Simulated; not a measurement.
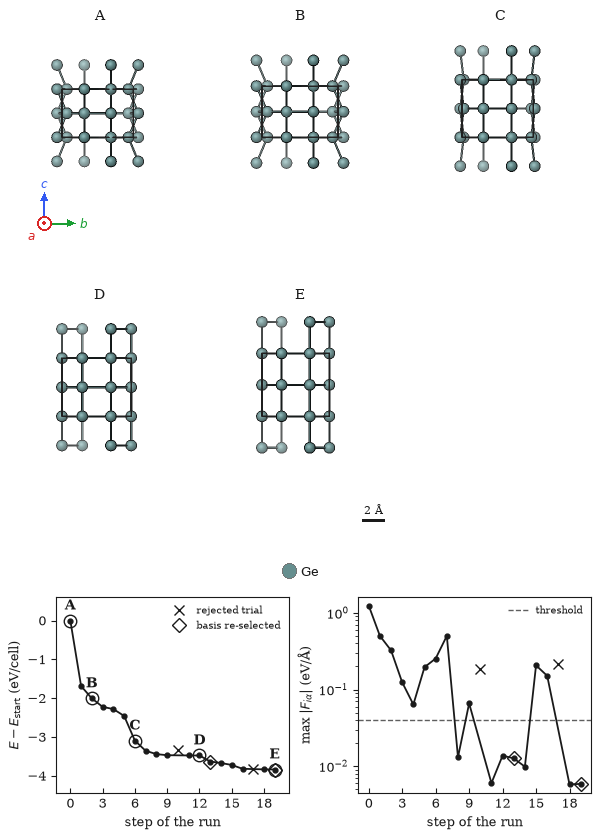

Frames of a relaxation of solid Ge (a generated structure, set up in P4_2/mcm) (coarse preliminary run), marked on the history of the run. A ball-and-stick model of the cell of the calculation, seen along the a axis.

All numbers below come from DFT PBE, scalar-relativistic, plane waves, PAW. (plane-wave cutoff 420 eV; k-point mesh 4 × 4 × 4; occupations gaussian; smearing width 0.1 eV; no spin polarisation; cell and atoms relaxed; force threshold 0.04 eV/Å; at most 70 steps)

Describe the path.

The largest moves relative to the cell, 0.45 Å, are those of Ge atoms. The volume changes by +16.4 %, with a = b 6.518 → 6.157 Å (−5.5 %), c 4.402 → 5.744 Å (+30.5 %). Among the contacts that change: Ge–Ge 3.527 → 2.529 Å, Ge–Ge 2.377 → 2.872 Å, Ge–Ge 2.259 → 2.530 Å, Ge–Ge 2.588 → 2.579 Å. Among the angles between lasting bonds that change: Ge–Ge–Ge 135.7° → 180.0°, Ge–Ge–Ge 155.3° → 135.0°, Ge–Ge–Ge 105.5° → 90.0°. The space group (tolerance 0.01 Å) goes from P4_2/mcm (No. 132) to P4/mmm (No. 123). After 15 accepted moves (19 points after the start) the energy has fallen by 3.837 eV per cell of the calculation. Largest force component: 1.2 eV/Å at the start, 0.0059 eV/Å at the end. Pressure: 15.05 GPa at the start and −0.06 GPa at the end. The line search rejected the trial steps at points 10, 17 of the run, counted from 0. At 2 points the geometry stayed and the basis and grid were re-selected for the new cell (energy shift of 0.155 eV per cell of the calculation at most each time). From step 0 to 2: Ge atoms move most (0.07 Å), volume +20.8 %, energy −2.006 eV per cell of the calculation. From step 2 to 6: Ge atoms move most (0.34 Å), volume −2.0 %, energy −1.089 eV per cell of the calculation. From step 6 to 12: Ge atoms move most (0.16 Å), volume −3.9 %, energy −0.381 eV per cell of the calculation. From step 12 to 19: volume +2.4 %, energy −0.361 eV per cell of the calculation.

```json
{"step": "0", "E − E(0), meV/atom": "0.00", "largest force component, eV/Å": "1.2441", "pressure, GPa": "15.05", "volume, Å³/atom": "23.380", "note": ""}
{"step": "1", "E − E(0), meV/atom": "-211.00", "largest force component, eV/Å": "0.5018", "pressure, GPa": "4.31", "volume, Å³/atom": "26.698", "note": ""}
{"step": "2", "E − E(0), meV/atom": "-250.70", "largest force component, eV/Å": "0.3243", "pressure, GPa": "1.50", "volume, Å³/atom": "28.244", "note": ""}
{"step": "3", "E − E(0), meV/atom": "-277.85", "largest force component, eV/Å": "0.1239", "pressure, GPa": "-0.97", "volume, Å³/atom": "29.667", "note": ""}
{"step": "4", "E − E(0), meV/atom": "-285.05", "largest force component, eV/Å": "0.0638", "pressure, GPa": "-1.34", "volume, Å³/atom": "29.657", "note": ""}
{"step": "5", "E − E(0), meV/atom": "-307.17", "largest force component, eV/Å": "0.1956", "pressure, GPa": "-0.77", "volume, Å³/atom": "28.695", "note": ""}
{"step": "6", "E − E(0), meV/atom": "-386.88", "largest force component, eV/Å": "0.2540", "pressure, GPa": "-1.29", "volume, Å³/atom": "27.675", "note": ""}
{"step": "7", "E − E(0), meV/atom": "-419.39", "largest force component, eV/Å": "0.5018", "pressure, GPa": "0.43", "volume, Å³/atom": "26.351", "note": ""}
{"step": "8", "E − E(0), meV/atom": "-430.09", "largest force component, eV/Å": "0.0131", "pressure, GPa": "0.42", "volume, Å³/atom": "26.133", "note": ""}
{"step": "9", "E − E(0), meV/atom": "-433.61", "largest force component, eV/Å": "0.0659", "pressure, GPa": "0.27", "volume, Å³/atom": "26.389", "note": ""}
{"step": "10", "E − E(0), meV/atom": "-418.03", "largest force component, eV/Å": "0.1871", "pressure, GPa": "0.47", "volume, Å³/atom": "26.840", "note": "rejected"}
{"step": "11", "E − E(0), meV/atom": "-434.39", "largest force component, eV/Å": "0.0060", "pressure, GPa": "-0.21", "volume, Å³/atom": "26.653", "note": ""}
{"step": "12", "E − E(0), meV/atom": "-434.54", "largest force component, eV/Å": "0.0137", "pressure, GPa": "0.04", "volume, Å³/atom": "26.591", "note": ""}
{"step": "13", "E − E(0), meV/atom": "-453.87", "largest force component, eV/Å": "0.0126", "pressure, GPa": "1.12", "volume, Å³/atom": "26.591", "note": "same geometry, new basis"}
{"step": "14", "E − E(0), meV/atom": "-458.83", "largest force component, eV/Å": "0.0098", "pressure, GPa": "0.70", "volume, Å³/atom": "26.753", "note": ""}
{"step": "15", "E − E(0), meV/atom": "-464.95", "largest force component, eV/Å": "0.2068", "pressure, GPa": "-0.90", "volume, Å³/atom": "27.607", "note": ""}
{"step": "16", "E − E(0), meV/atom": "-477.33", "largest force component, eV/Å": "0.1509", "pressure, GPa": "-0.79", "volume, Å³/atom": "27.629", "note": ""}
{"step": "17", "E − E(0), meV/atom": "-477.04", "largest force component, eV/Å": "0.2130", "pressure, GPa": "0.89", "volume, Å³/atom": "26.742", "note": "rejected"}
{"step": "18", "E − E(0), meV/atom": "-479.24", "largest force component, eV/Å": "0.0058", "pressure, GPa": "-0.09", "volume, Å³/atom": "27.217", "note": ""}
{"step": "19", "E − E(0), meV/atom": "-479.63", "largest force component, eV/Å": "0.0059", "pressure, GPa": "-0.06", "volume, Å³/atom": "27.217", "note": "same geometry, new basis"}
```

The PBE cell relaxation behind this (8 atoms in its input) took 6.1 min (wall time) on one thread of Arm Neoverse V1, with a peak memory of 0.54 GiB. Launch command: `dft run input.yaml --threads 1 --pin off --max-ram 2560MiB --backend cpu --events-out ev --progress --plain --runs-dir out`. The host was shared, and the program was a development build.
